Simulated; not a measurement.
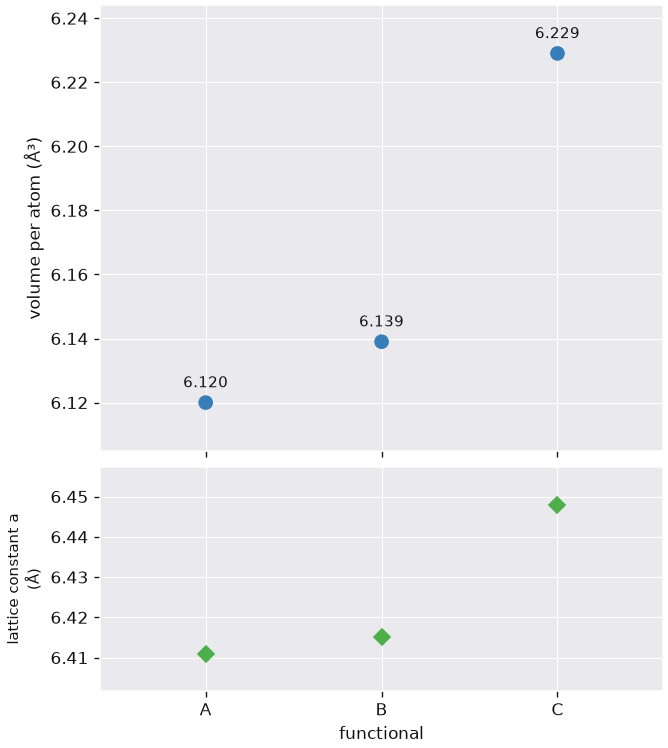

The figure shows the volume per atom by functional, with the lattice constant a below, for C₃N₄. The labels are replaced by letters. In alphabetical order the cases are: PBE; PBEsol; r2SCAN.

Calculation: relaxed lattice of one prototype by several density functionals, zero stress, symmetry kept, spin-unpolarised plane waves.

prototype beta-nitride host; atoms in cell 14; periodic directions 3.

Q: Which letter stands for which functional?

A: A: PBEsol (6.120 Å³); B: r2SCAN (6.139 Å³); C: PBE (6.229 Å³).

Cost: 3 timed runs behind this (inputs of 14 atoms) needed 14 to 27 s of wall time each, on one NVIDIA H100 GPU, with 2 threads of AMD EPYC 7R13 (Zen 3). The machines were shared with other jobs. The program was a development build.
